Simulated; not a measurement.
Input file:

```
crystal:
  lattice:
    - [5.6417068218, 0.0, 0.0]
    - [0.0, 5.6417068218, 0.0]
    - [0.0, 0.0, 5.6417068218]
  atoms:
    - { symbol: Zr, position: [0.25, 0.0, 0.5] }
    - { symbol: Zr, position: [0.5, 0.75, 0.0] }
    - { symbol: Zr, position: [0.75, 0.0, 0.5] }
    - { symbol: Zr, position: [0.5, 0.25, 0.0] }
    - { symbol: Zr, position: [0.0, 0.5, 0.75] }
    - { symbol: Zr, position: [0.0, 0.5, 0.25] }
    - { symbol: Sn, position: [0.0, 0.0, 0.0] }
    - { symbol: Sn, position: [0.5, 0.5, 0.5] }
basis:
  ecutwfc: 420
kpoints:
  mp_grid: { grid: [6, 6, 6] }
hamiltonian:
  xc: pbe
scf:
  occupations: { method: gaussian, width: 0.1 }
output:
  forces: true
  stress: true
  eigenvalues: true
  write_density: true
  write_potential: true
  elf: true
  volumetric_format: npy
relax:
  adjacent_minimum: "off"
  f_tol: 0.001
  max_steps: 60
  cell: { stress_tol: 0.01 }
```

Run with:

```sh
dft run input.yaml --threads 3 --pin off --max-ram 7680MiB --backend cpu --events-out ev --progress --plain --runs-dir out
```

Below, planes, directions and counts refer to the conventional cell (a = 5.64 Å, b = 5.64 Å, c = 5.64 Å, α = 90.00°, β = 90.00°, γ = 90.00°).

The fields are those of the relaxed geometry.

Space group Pm-3n; a generated structure, not necessarily the stable one.

Method: DFT PBE, scalar-relativistic, plane waves, PAW.

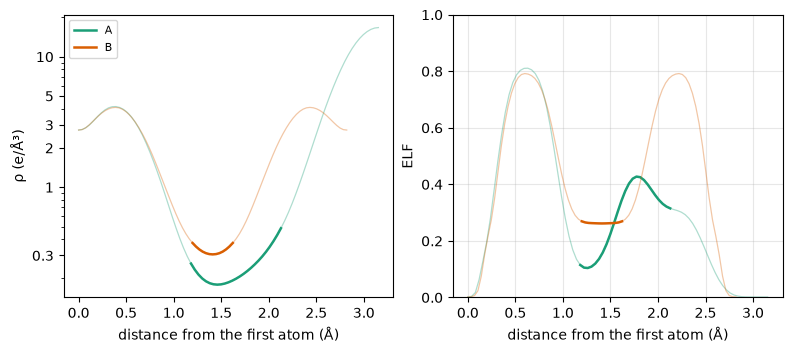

Zr₃Sn. Valence pseudo-density and electron localisation function along straight lines between neighbouring atoms. Thin, pale parts lie inside the atomic spheres.

In a PAW calculation such maps are meaningful between the atoms, not at the nuclei.

### Which curve belongs to which contact (Zr–Sn and Zr–Zr)? The first atom named is at distance zero.

Curve A: Zr–Sn (3.15 Å): the density is about 0.19 e/Å³ at the midpoint; the ELF is about 0.30 at the midpoint and 0.10 at its lowest between the atoms; no shared electron pair shows on this line. Curve B: Zr–Zr (2.82 Å): ρ is about 0.31 e/Å³ halfway; the ELF is about 0.25 at the midpoint: no shared electron pair shows on this line.

The PBE cell relaxation behind this (8 atoms in its input) needed 34 s on 3 threads of Intel Xeon at 2.7 GHz, with a peak memory of 0.69 GiB. The host was shared with other jobs. The program was a development build.
